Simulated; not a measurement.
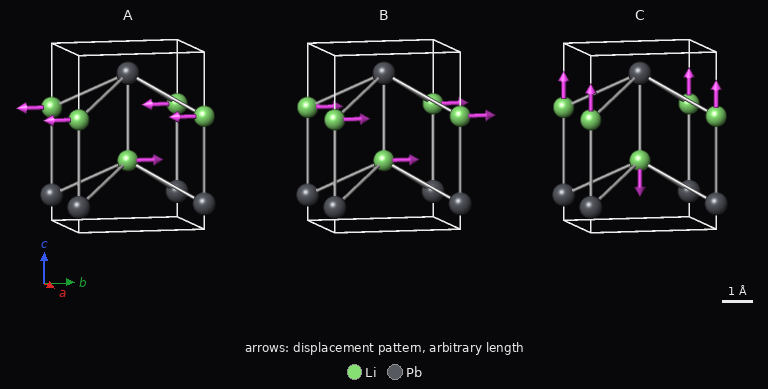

Modes of crystalline LiPb (a generated structure), space group Pmmn (No. 59), at the zone centre. The pink arrows give the relative displacements of the atoms. Style: ball-and-stick. Shown: the cell of the calculation, slightly off an axis.

The calculation used an electronic-structure code, DFT PBE, scalar-relativistic, plane waves, PAW.

The frequencies depend somewhat on the k-mesh and the smearing.

**Give the symmetry species and the selection rules of each.**

A is B₃g, Raman-active by symmetry (238 cm⁻¹). B is B₂u, infrared-active by symmetry (186 cm⁻¹). C is A_g, Raman-active by symmetry (309 cm⁻¹). The crystal has a centre of inversion, so no mode is both. In a metal the free carriers screen the infrared response.

Time and hardware: the PBE phonon run behind this took 12 min of wall time on one thread of Intel Xeon 6975P-C (Granite Rapids), with a peak memory of 1.7 GiB. The host was shared with other jobs. The program was a development build.
